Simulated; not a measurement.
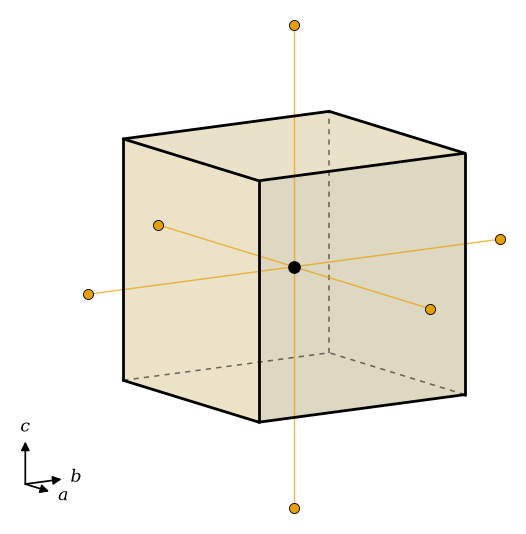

The Wigner–Seitz cell of the crystal's lattice, with lines to the lattice points that define its faces. Crystal: Ta, the geometry relaxed with DFT, PBEsol, plane waves (420 eV) with PAW, scalar-relativistic; the starting structure was generated, so it need not be a known form of this composition. Symmetry computed with spglib at a tolerance of 0.002 Å; standard conventional cell.

a = 2.708 Å, b = 2.708 Å, c = 2.708 Å, α = 90.00°, β = 90.00°, γ = 90.00°; lattice centring P.

Which of Fedorov's five parallelohedra is it?

Answer. A parallelepiped: 6 faces (6 with 4 edges), 12 edges, 8 vertices. Its volume is that of the primitive cell, 19.9 Å³.

Which lattice vectors do the faces bisect?

Answer.
```tsv
example	length (Å)	faces	edges of each	area (Å²)
a	2.71	6	4	7.3
```

Time and hardware: the PBEsol relaxation behind this took 2.9 s on 2 threads of Arm Neoverse V1. The host was shared, and the program was a development build.
